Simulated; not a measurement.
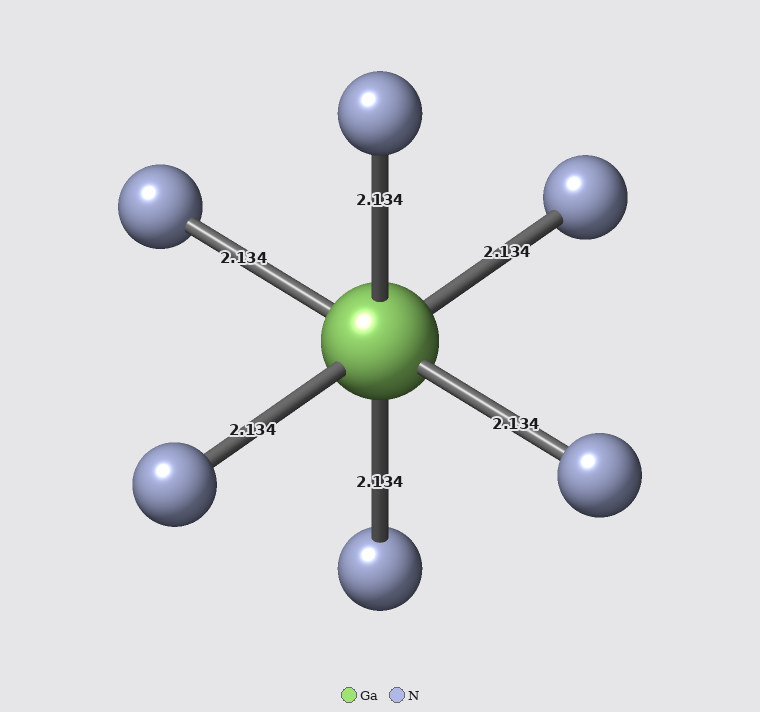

The surroundings of site Ga1 (at 0.000, 0.000, 0.000) in GaN (Fm-3m), with bond lengths in Å.

Source of the atomic positions: coordinates from a relaxation with DFT PBE, scalar-relativistic, plane waves, PAW; the starting structure was generated, so it need not be a known form of this composition.

```xyz
8
Lattice="4.2682 0.0000 0.0000 0.0000 4.2682 0.0000 0.0000 0.0000 4.2682" Properties=species:S:1:pos:R:3 pbc="T T T"
Ga    0.0000    0.0000    0.0000
N     2.1341    0.0000    0.0000
Ga    0.0000    2.1341    2.1341
N     2.1341    2.1341    2.1341
Ga    2.1341    0.0000    2.1341
N     0.0000    0.0000    2.1341
Ga    2.1341    2.1341    0.0000
N     0.0000    2.1341    0.0000
```

Bond valence s = exp((R0 − d)/b), R0 fitted to published crystal structures with b = 0.37 Å; R0 in Å: Ga3+–N 1.897.

Calculate the bond-valence sum of Ga1 from the bonds drawn.

6 × 0.527 = 3.16 v.u., against a formal valence of 3: overbonded (bonds short for this ion) by 0.16.

And over the whole structure?

| site | x, y, z | formal valence | bond-valence sum | difference |
| --- | --- | --- | --- | --- |
| Ga1 | 0.000, 0.000, 0.000 | +3 | 3.23 | 0.23 |
| N1 | 0.500, 0.000, 0.000 | −3 | 3.23 | 0.23 |

These sums include all anions within 5 Å. The global instability index (root mean square of the differences over all atoms) is 0.23 v.u.: above 0.2, which by the usual rule of thumb marks a strained structure, or a parameter that doesn't suit the bond. Cells relaxed with PBE tend to have slightly long bonds, which would lower such sums; a cell held at other lengths needn't follow.

Cost: the PBE cell relaxation behind this (2 atoms in its input) took 7.2 s of wall time on one thread of Arm Neoverse V2, with a peak memory of 0.31 GiB. The command was `dft run input.yaml --threads 1 --pin off --max-ram 2048MiB --backend cpu --events-out ev --progress --plain --runs-dir out`. The host was shared, so the time is rough. The program was a development build.
